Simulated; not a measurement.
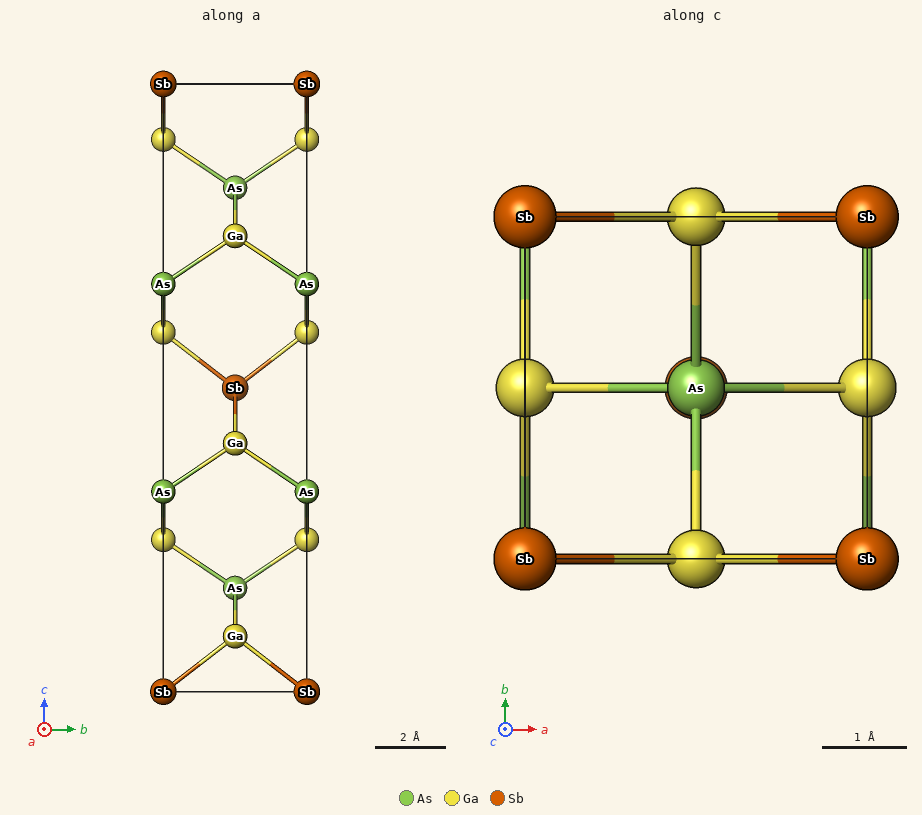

We look at a ball-and-stick model of the crystal along the a axis and along the c axis. The wireframe shows the conventional unit cell.

Ga3SbAs2, space group I-4m2 (No. 119), a = 4.12 Å, b = 4.12 Å, c = 17.46 Å, α = 90.00°, β = 90.00°, γ = 90.00°.

Calculation details: unnamed code, difference of finished runs, DFT, PBE with spin-orbit coupling, plane waves, PAW; wavefunction cutoff 420 eV.

### Is the electronic structure metallic or gapped?

A semiconductor at this level, with a gap of 0.09 eV.

Source of the structure: a structure type filled with these elements by a generator (whether the compound takes this form wasn't checked). Earlier steps of the study, as a rule a relaxation of our own, may have changed the cell and positions, so they can lie some per cent off the listed ones. An electronic-structure calculation with the program was run on it.
